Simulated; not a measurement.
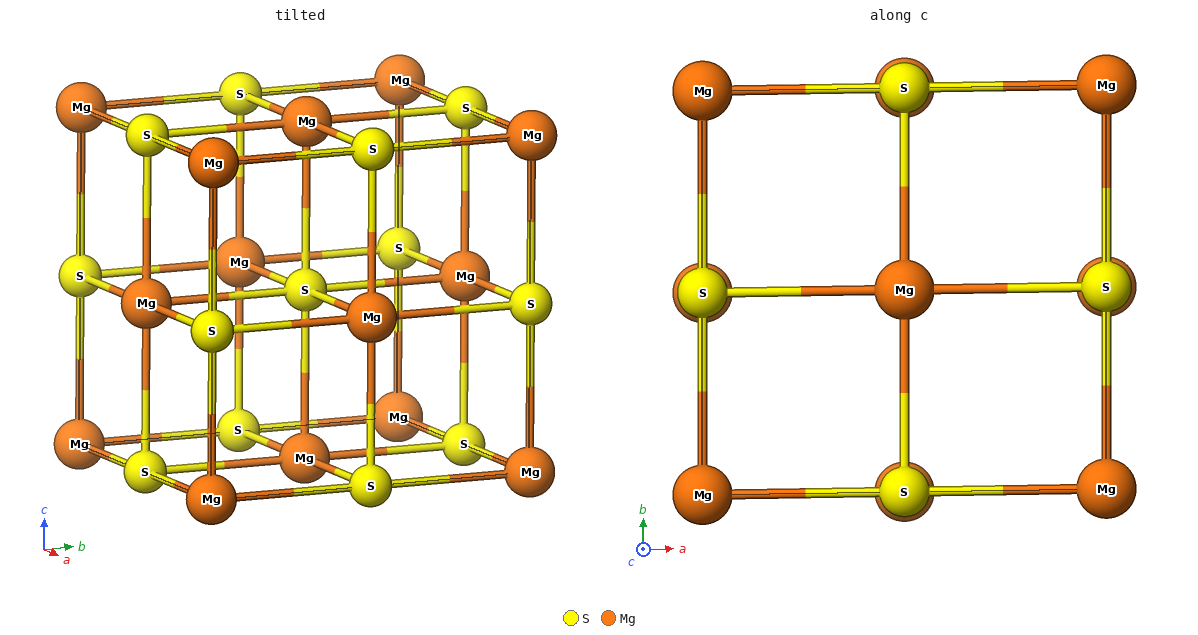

Ball-and-stick model, viewed slightly off an axis and along the c axis. The frame is the drawn cell (a repeat of the simulation cell); atoms at its boundary are shown with their periodic copies.

MgS, a = 5.163 Å, b = 5.163 Å, c = 5.163 Å, α = 89.11°, β = 89.11°, γ = 89.11°. Strictly the space group is R-3m (No. 166, within 0.01 Å). It is a distorted form of a face-centred cubic structure, space group Fm-3m (No. 225) within 0.25 Å: rock salt (NaCl type). The structure was taken from a structure type filled with these elements by a generator (whether the compound takes this form wasn't checked). The cell was then strained or its atoms displaced on purpose. It was run through an electronic-structure code as a DFT input.

This one geometry was computed with an electronic-structure code (DFT, plane waves, PAW) at three levels of theory: PBE, r2SCAN and HSE06. It was relaxed with r2SCAN and then strained.

Which level gives the highest pressure at this volume, and what does that say about its equilibrium volume?

Highest: PBE (3.1 GPa), which points to the largest equilibrium volume. Lowest, with the smallest volume: r2SCAN (2.0 GPa) and HSE06 (1.5 GPa). Levels within 0.5 GPa of each other can't be told apart.

How does the band gap change with the level of theory?

PBE: a gap of 2.75 eV, indirect; r2SCAN: a gap of 3.42 eV, indirect; HSE06: a gap of 3.77 eV, indirect.

Collect the results in a table.

| level | cutoff (eV) | k-mesh of the run's cell | gap (eV) | pressure (GPa) |
| --- | --- | --- | --- | --- |
| PBE | 420 | 8×8×8 | 2.75 | 3.1 |
| r2SCAN | 500 | 8×8×8 | 3.42 | 2.0 |
| HSE06 | 420 | 6×6×6 | 3.77 | 1.5 |

Gaps are taken on the k-mesh, the band path or extra points of each run.

Wall time of the runs with 2 atoms in the input: PBE single point, 0.71 s; r2SCAN single point, 1.5 s; HSE06 single point, 14 s. They ran on 4 threads (processor not recorded). Launch command: `dft run input.yaml --threads 4 --pin off --max-ram 3686MiB --backend cpu --events-out ev --progress --plain --runs-dir out`. This isn't a like-for-like benchmark. The program was a development build.
